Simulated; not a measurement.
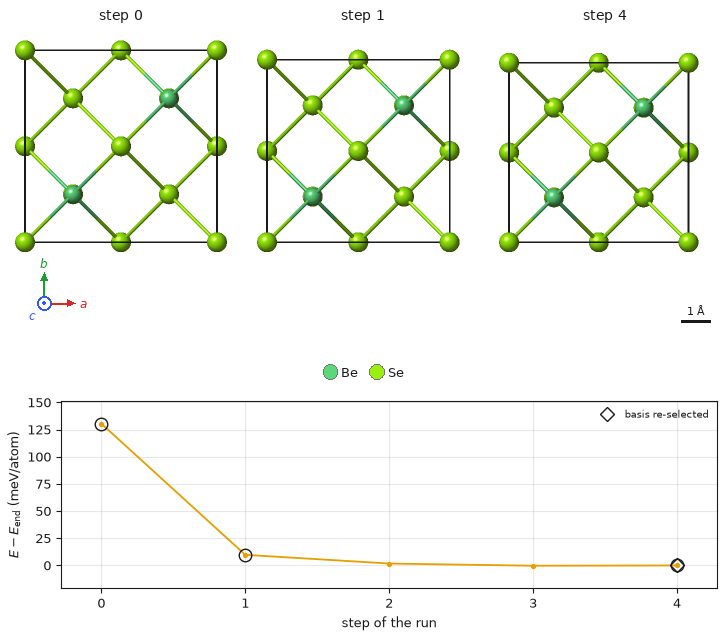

Frames of a relaxation of solid BeSe2 (a generated structure, set up in F-43m) (coarse preliminary run), marked on the history of the run. The picture is a ball-and-stick view of the conventional cell (4 times the calculation's cell), seen along the c axis. Lengths and directions refer to the drawn axes.

The calculation used DFT PBE, scalar-relativistic, plane waves, PAW. Settings: plane-wave cutoff 420 eV; k-point mesh 4 × 4 × 4; occupations gaussian; smearing width 0.1 eV; no spin polarisation; cell and atoms relaxed; force threshold 0.04 eV/Å; at most 70 steps.

What happens along the run?

Answer. No atom moves by more than 0.005 Å relative to the cell. The volume changes by −18.2 %, with a = b = c 6.766 → 6.328 Å (−6.5 %). Near-neighbour distances that change, for instance: Be–Se 2.930 → 2.740 Å, Se–Se 2.930 → 2.740 Å. The space group stays F-43m (No. 216). After 3 accepted moves (4 points after the start) the energy has fallen by 131 meV per atom. All forces vanish by symmetry, so only the cell relaxes. Pressure: −7.34 GPa at the start and −0.12 GPa at the end. At 1 point the geometry stayed and the basis and grid were re-selected for the new cell (energy shift of 0.3 meV per atom at most each time). Cost: 11 s on 1 thread of Intel(R) Xeon(R) Platinum 8488C (Sapphire Rapids), with other jobs on the host, peak memory 0.38 GiB. Energy changes below include the shifts from bases selected anew. From step 0 to 1: volume −13.9 %, energy −121 meV per atom. From step 1 to 4: volume −5.0 %, energy −9.8 meV per atom.
